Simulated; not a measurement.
## MgO: geometry relaxation

- system: MgO (Pm-3m, 2 atoms in the cell)
- method: DFT PBE, scalar-relativistic, plane waves, PAW, no spin polarisation

The structure was made by a generator, so it may or may not be a known phase. Figures and captions count atoms from 1; the log counts them from 0 in places.

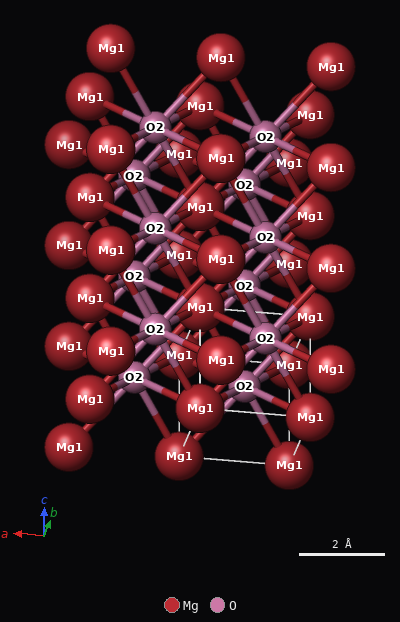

The starting structure (ball-and-stick view of the cell of the calculation, repeated 2 × 2 × 3, seen at an oblique angle; atoms are numbered from 1 in the order of the input).

**Key numbers**

| quantity | value |
| --- | --- |
| outcome | converged |
| space group (tolerance 0.01 Å) | Pm-3m (221) |
| electrons treated | 16 |
| free energy | −2492.6360 eV |
| Fermi energy | 10.792 eV |
| gap on the k-point mesh | 2.27 eV |
| pressure | 0.02 GPa |
| final volume | 18.81 Å³ |
| largest force (length of the vector) at the end | under 0.001 eV/Å |
| final cell | a = 2.660 Å, b = 2.660 Å, c = 2.660 Å, α = 90.00°, β = 90.00°, γ = 90.00° |
| hardware | 1 thread of Arm Neoverse V1, 24 GiB of memory available, shared host |
| wall time | 2.4 s |
| peak memory | 0.27 GiB |

**Input file**
```yaml
crystal:
  lattice:
    - [2.6596913889, 0.0, 0.0]
    - [0.0, 2.6596913889, 0.0]
    - [0.0, 0.0, 2.6596913889]
  atoms:
    - { symbol: Mg, position: [0.0, 0.0, 0.0] }
    - { symbol: O, position: [0.5, 0.5, 0.5] }
basis:
  ecutwfc: 420
kpoints:
  mp_grid: { grid: [10, 10, 10] }
hamiltonian:
  xc: pbe
scf:
  occupations: { method: gaussian, width: 0.02 }
output:
  forces: true
  stress: true
  eigenvalues: true
  write_density: true
  write_potential: true
  elf: true
  volumetric_format: npy
relax:
  adjacent_minimum: "off"
  f_tol: 0.01
  max_steps: 80
  cell: { stress_tol: 0.05 }
```

Launched with:
```bash
dft run input.yaml --threads 1 --pin off --max-ram 2048MiB --backend cpu --events-out ev --progress --plain --runs-dir out
```

**What the program printed**
```
Engine: dft, aarch64-unknown-linux-gnu
Pseudopotentials: kind: paw
Pseudopotential: Mg, paw, valence charge 10, recommended cutoff 420 eV (normal), Mg.paw
Pseudopotential: O, paw, valence charge 6, recommended cutoff 420 eV (normal), O.paw
Functional definition: PBE
  parameter kappa = 0.804
  parameter beta = 0.06672455060314922
  exchange = pbe_x(kappa = kappa, mu = beta*pi^2/3)
  correlation = pbe_c(beta = beta)
Crystal: 2 atoms, lattice volume = 18.815 Å³
Basis set: ecut = 420 eV, 365 PW (Γ), exchange–correlation on 36×36×36 points (8 copies of the dense FFT grid, shifted against one another)
Bands: 12, of which v1, the nominal top of the filled ones, is band 8 counted from 1 (7 counted from 0)
Symmetry: 48 space group operations
Space group: Pm-3m (ITA 221), of the structure as read, at distance tolerance 2.7e-5 Å
k-points: 56 of 1000
Non-local potential: Mg, projectors of the file, l = 0: 3, l = 1: 2, l = 2: 1
Non-local potential: O, projectors of the file, l = 0: 2, l = 1: 2, l = 2: 1
PAW form: soft (Blöchl's): semilocal exchange-correlation on the pseudo side does not see the compensation charge
PAW one-centre angular grid: Mg, 110 points (default); XC on 64 Gauss nodes
PAW one-centre angular grid: O, 110 points (default); XC on 64 Gauss nodes
Initial density: superposition of atomic densities (neutral atoms: chi_scale 0, normalization atom), corrected by the library's trained network
Initial wavefunctions: pseudopotential atomic-orbital guess
Functional: x = pbe(κ = 0.804, μ = 0.2195149727645171), c = pbe(β = 0.06672455060314922)
SCF iter   1: F=—  HF=-2492.635718 eV  |F-HF|=—  |Δ(HF+E_count)|=         —  Δρ=1.55e-3  dr2=2.97e-4  ethr=1.77e-3  ⟨swp⟩=6.1  Hψ=4022  notcnv=0
preconditioner: auto → none  [insulator: Δε(μ)=2.261 eV  Ē_g=17.313 eV  σ=0.020 eV  W_gap=1.00  n_scr=6 (ndim 8)  ℏωp=24.2 eV  f_vac=0.000  D(μ)=0.00/eV (n_scr^D=0)  ε∞_Penn≈3.0]
SCF iter   2: F=—  HF=-2492.636065 eV  |F-HF|=—  |Δ(HF+E_count)|=   3.47e-4  Δρ=1.24e-3  dr2=2.61e-4  ethr=1.86e-6  ⟨swp⟩=2.8  Hψ=1621  notcnv=0
SCF iter   3: F=—  HF=-2492.636087 eV  |F-HF|=—  |Δ(HF+E_count)|=   2.19e-5  Δρ=3.13e-4  dr2=9.69e-6  ethr=1.63e-6  ⟨swp⟩=2.1  Hψ=834  notcnv=0
SCF iter   4: F=—  HF=-2492.636049 eV  |F-HF|=—  |Δ(HF+E_count)|=   3.81e-5  Δρ=8.47e-5  dr2=1.01e-6  ethr=6.06e-8  ⟨swp⟩=2.5  Hψ=1018  notcnv=0
iter 5 did not close the SCF: its close was put off for the readings that it lacked (scf_convergence_deferred on its scf_iter line)
SCF iter   5: F=-2492.636049 eV  HF=-2492.636049 eV  |F-HF|=2.64e-8  |Δ(HF+E_count)|=   1.57e-7  Δρ=1.81e-5  dr2=3.80e-8  ethr=6.34e-9  ⟨swp⟩=2.4  Hψ=1031  notcnv=0
SCF iter   6: F=-2492.636049 eV  HF=-2492.636049 eV  |F-HF|=1.71e-8  |Δ(HF+E_count)|=  6.25e-10  Δρ=1.17e-5  dr2=1.98e-8  ethr=2.38e-10  ⟨swp⟩=5.0  Hψ=3123  notcnv=0
SCF 1 converged in 6 iterations: F = -2492.636049 eV  dr2 = 1.98e-8
  greatest PAW one-centre occupation: 1.000 electrons in one spin orbital (limit 2), on the Mg atom at site 0 (counted from 0), in its partial waves of l = 0
relax step   1: F+E_penalty+E_count = -2492.63604906 eV  Δ(F+E_penalty+E_count) = +0.000e0 eV  max|allowed force component| = 1.926e-29 eV/Å  Δτ_max = 0.0000 Å  P = +0.021 GPa  Ω = 18.815 Å³  (6 SCF iters, dr2 threshold 1.00e-7 eV, accepted)
Initial density: handed on by an earlier stage of this run
Initial wavefunctions: pseudopotential atomic-orbital guess (no wavefunctions were taken with the density)
iter 1 solved again at ethr=6.76e-7 eV; its pass at ethr=3.10e-3 eV (dr2=1.08e-4 eV) is discarded
SCF iter   1: F=—  HF=-2492.636092 eV  |F-HF|=—  |Δ(HF+E_count)|=         —  Δρ=1.75e-5  dr2=5.20e-8  ethr=6.76e-7  ⟨swp⟩=3.2  Hψ=5743  notcnv=0
eigensolver tolerance schedule: the retry pair's looser diagonalisation over-reported the residual by 2078.07 of it (diagonalisation noise at 0.83 of the residual, at the tolerance the schedule requests for it); recorded, not acted on — ethr = c·dr2/N_el stays at c = 1.0e-1
preconditioner: auto → none  [insulator: Δε(μ)=2.270 eV  Ē_g=17.319 eV  σ=0.020 eV  W_gap=1.00  n_scr=6 (ndim 8)  ℏωp=24.2 eV  f_vac=0.000  D(μ)=0.00/eV (n_scr^D=0)  ε∞_Penn≈3.0]
SCF iter   2: F=—  HF=-2492.636049 eV  |F-HF|=—  |Δ(HF+E_count)|=   4.33e-5  Δρ=2.95e-6  dr2=5.42e-10  ethr=3.25e-10  ⟨swp⟩=2.1  Hψ=1127  notcnv=0
SCF iter   3: F=—  HF=-2492.636049 eV  |F-HF|=—  |Δ(HF+E_count)|=  4.73e-10  Δρ=1.45e-6  dr2=1.40e-10  ethr=3.39e-12  ⟨swp⟩=2.0  Hψ=1074  notcnv=0
iter 4 did not close the SCF: its close was put off for the readings that it lacked (scf_convergence_deferred on its scf_iter line)
SCF iter   4: F=-2492.636049 eV  HF=-2492.636049 eV  |F-HF|=1.36e-11  |Δ(HF+E_count)|=  3.60e-10  Δρ=2.73e-7  dr2=6.64e-12  ethr=1.00e-12  ⟨swp⟩=2.6  Hψ=1061  notcnv=0
iter 5 did not close the SCF: its close was put off for the readings that it lacked (scf_convergence_deferred on its scf_iter line)
SCF iter   5: F=-2492.636049 eV  HF=-2492.636049 eV  |F-HF|=4.55e-13  |Δ(HF+E_count)|=  1.59e-11  Δρ=4.77e-8  dr2=4.65e-13  ethr=1.00e-12  ⟨swp⟩=1.0  Hψ=672  notcnv=0
iter 6 did not close the SCF: its close was put off for the readings that it lacked (scf_convergence_deferred on its scf_iter line)
SCF iter   6: F=-2492.636049 eV  HF=-2492.636049 eV  |F-HF|=9.09e-13  |Δ(HF+E_count)|=  9.09e-13  Δρ=1.70e-8  dr2=5.11e-14  ethr=1.00e-12  ⟨swp⟩=1.0  Hψ=672  notcnv=0
iter 7 did not close the SCF: its close was put off for the readings that it lacked (scf_convergence_deferred on its scf_iter line)
SCF iter   7: F=-2492.636049 eV  HF=-2492.636049 eV  |F-HF|=0.00e0  |Δ(HF+E_count)|=  9.09e-13  Δρ=5.44e-9  dr2=4.76e-15  ethr=1.00e-12  ⟨swp⟩=1.0  Hψ=672  notcnv=0
SCF iter   8: F=-2492.636049 eV  HF=-2492.636049 eV  |F-HF|=0.00e0  |Δ(HF+E_count)|=  4.55e-13  Δρ=9.72e-10  dr2=1.64e-16  ethr=1.00e-12  ⟨swp⟩=2.0  Hψ=1915  notcnv=0
SCF 2 converged in 8 iterations: F = -2492.636049 eV  dr2 = 1.64e-16
relax step   2: F+E_penalty+E_count = -2492.63604908 eV  Δ(F+E_penalty+E_count) = -1.142e-8 eV  max|allowed force component| = 2.130e-29 eV/Å  Δτ_max = 0.0000 Å  P = +0.022 GPa  Ω = 18.815 Å³  stress off target by 2.19e-2 GPa  SCF on the basis re-selected at this cell (its energy is not comparable with the rows above)  (8 SCF iters)
```

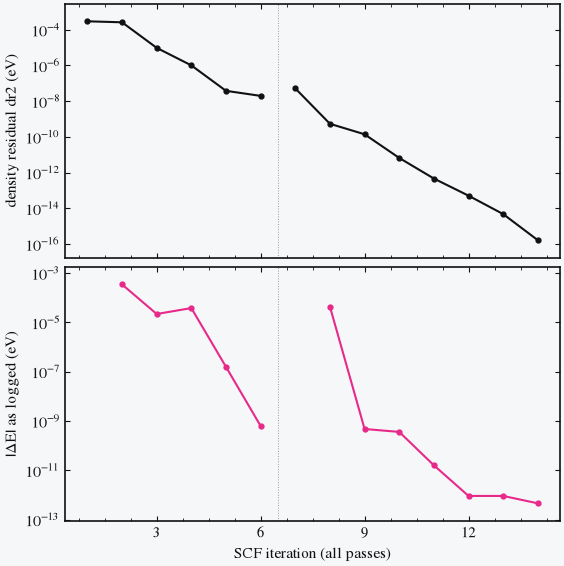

Convergence of the self-consistent field: density residual dr2 and size of the energy change against the SCF iteration. The dotted lines part the SCF passes of the relaxation: geometry steps, rejected trials and re-solves on a re-selected basis. The passes take 6 and 8 iterations.

```
basis re-selected at this cell: Δ(F+E_penalty+E_count) = -1.142e-8 eV, ΔP = +0.001 GPa vs the last step (what re-selecting the basis moved, of the pressure what is left beyond the Pulay correction that the steps carried, after the strain that the cell walked since its last selection, with what the two solves' SCF thresholds leave and, on support functions, any second-order correction that the steps lacked; it is no measure of the basis error at this ecutwfc). This SCF's stress stands 2.19e-2 GPa from its target on what of the cell is left free (relax.cell.stress_tol is 5.00e-2 GPa) and its largest allowed force component is 2.13e-29 eV/Å (relax.f_tol is 1.00e-2 eV/Å): within both
SCF converged after 8 iterations
Free energy (F): -2492.636049 eV
Harris-Foulkes:  -2492.636049 eV  (|F-HF|=0.00e0)
Internal energy: -2492.636049 eV  (E = F + TS)
E sigma→0 (E₀):  -2492.636049 eV
Fermi energy:    10.791825 eV
--- Per-component energies (eV) ---
  E_band       = -294.828986
  E_kinetic    = 254.167037
  E_local      = -1564.891211  (includes V_loc(G=0)·N_el)
  E_nonlocal   = 142.826843
  E_hartree    = 535.383512
  E_xc         = -104.803179
  E_vxc        = -134.291743  (∫ρ·V_xc dr)
  E_paw        = -450.256977  (= ΣΔE_a)
  E_vpaw       = -63.409400  (= ΣTr[D̂ρ^β])
  E_aug_tail   = 0.002463  (compensation charges beyond the density's cutoff)
  E_ewald      = -1305.064537
  E_smearing   = -0.000000  (= −TS)
  E_closure    = 0.000000  (closes the sum)
  Σ components = -2492.636049   (vs F -2492.636049, Δ=0.00e0)
--- Forces (eV/Å), atoms counted from 1 ---
  atom   1  Mg    -0.00000000     0.00000000     0.00000000
  atom   2  O      0.00000000    -0.00000000     0.00000000
  max |Σ_I F_I| component: 3.73e-29 eV/Å
--- Stress (GPa, compression-positive) ---
        0.021931       0.000000      -0.000000
        0.000000       0.021931       0.000000
       -0.000000       0.000000       0.021931
  P = ⅓ Tr σ = 0.0219 GPa (0.219 kbar)
--- Band table (eV; the first three rows and the last of 56) ---
  k-point 0: bands = ["-65.1477", "-31.8433", "-31.8433", "-31.8433", "-8.6463", "8.6872", "8.6872", "8.6872", "11.9266", "20.0613", "20.0613", "29.4924"]
  k-point 1: bands = ["-65.1466", "-31.8548", "-31.8423", "-31.8423", "-8.5505", "7.8449", "8.7266", "8.7266", "12.5571", "20.2372", "20.2638", "29.3338"]
  k-point 2: bands = ["-65.1436", "-31.8848", "-31.8397", "-31.8397", "-8.2863", "6.2829", "8.8327", "8.8327", "13.6556", "20.4108", "20.8673", "28.8659"]
  k-point 55: bands = ["-65.1137", "-31.9287", "-31.9287", "-31.9287", "-5.8904", "6.1809", "6.1809", "6.1809", "17.0481", "17.0481", "17.0481", "25.4063"]
--- Relaxed structure (1 steps of the walk, 1 accepted, 1 SCFs on fresh bases) ---
  F+E_penalty+E_count = -2492.63604908 eV   max|allowed force component| = 2.130e-29 eV/Å   (the final SCF, on the basis selected at the relaxed cell)
  cell:  # Å, volume = 18.8145 Å³
    - [2.6596913889, 0.0, 0.0]
    - [0.0, 2.6596913889, 0.0]
    - [0.0, 0.0, 2.6596913889]
  atoms:
    - { symbol: Mg, position: [0.0, 0.0, 0.0] }
    - { symbol: O, position: [0.49999999999999994, 0.49999999999999994, 0.49999999999999994] }
```

**Trajectory as extended XYZ (Å, eV, eV/Å), 2 frames, from step=1 to step=2**
```
2
Lattice="2.6597 0.0000 0.0000 0.0000 2.6597 0.0000 0.0000 0.0000 2.6597" Properties=species:S:1:pos:R:3:forces:R:3 step=1 energy=-2492.63605 pressure_GPa=0.02
Mg    0.0000    0.0000    0.0000    0.0000   0.0000   0.0000
O     1.3298    1.3298    1.3298    0.0000   0.0000   0.0000
2
Lattice="2.6597 0.0000 0.0000 0.0000 2.6597 0.0000 0.0000 0.0000 2.6597" Properties=species:S:1:pos:R:3:forces:R:3 step=2 energy=-2492.63605 pressure_GPa=0.02
Mg    0.0000    0.0000    0.0000    0.0000   0.0000   0.0000
O     1.3298    1.3298    1.3298    0.0000   0.0000   0.0000
```

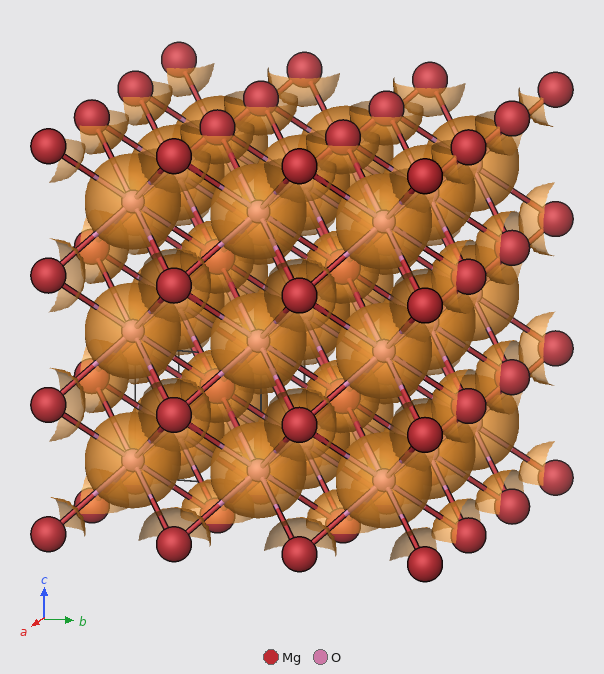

Isosurface of the valence electron density at 0.4 e/Å³ (orange), seen slightly off an axis. Sticks mark near contacts. The outline is the cell set on symmetry axes. At this value the density breaks into separate islands; it holds about 85 % of the electrons treated as valence (semicore included). It is pinched off along the Mg–O (2.30 Å) contacts. On the grid the lowest density along these lines, outside the cores, is 0.19 e/Å³ (Mg–O, 2.30 Å). The plotted fields are those of the smooth pseudo-waves, so they aren't physical inside the PAW spheres.

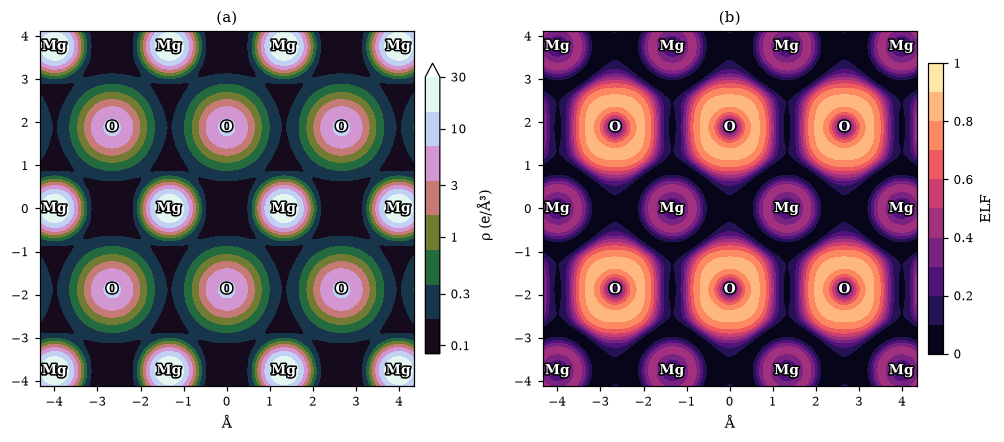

(a) valence pseudo-density; (b) ELF on the (110) plane of the conventional cell. The section cuts through Mg and O sites. Mg–O (2.30 Å): ρ at the midpoint is about 0.24 e/Å³; the ELF is about 0.35 at the midpoint, which marks ionic bonding with no shared pair. Away from the nuclei the density in this plane falls to 0.08 e/Å³ at its lowest.
